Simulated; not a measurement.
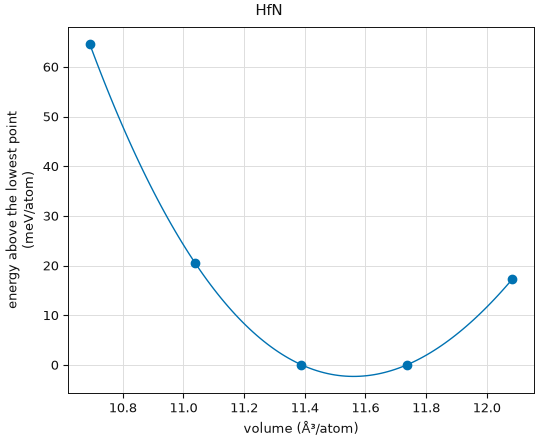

The plot gives the computed energy above the lowest point against volume for HfN, space group Fm-3m (No. 225) (one of a set of cubic test structures, which need not be the stable phase).

Calculation (development build): equation of state of a cubic crystal from periodic Kohn-Sham density functional theory without spin, third-order Birch-Murnaghan fit to the free energies; pressure corrected for the finite basis. Level: HSE06.

structure type rock salt; atoms in cell 2; space group number 225; lattice centring face-centred primitive; k mesh 4×4×4; occupation method Fermi–Dirac; occupation width 0.1 eV; wave cutoff 870 eV; datasets hand-made PAW; density tolerance 1e-10 eV; bands 20; density cutoff ratio 4; search for lower states default; exchange singularity regularized.

From this curve and the settings, what does the calculation give for the pressure at the same points?

The pressure falls from 26.4 GPa at volume 10.69 Å³/atom to −11.5 GPa at 12.08 Å³/atom, and changes sign near 11.57 Å³/atom.

```
volume (Å³/atom)  pressure (GPa)
           10.69            26.4
           11.04            14.6
           11.39             4.5
           11.74            -4.2
           12.08           -11.5
```

Limits of the calculation: coarse k-mesh, values are not converged in k.
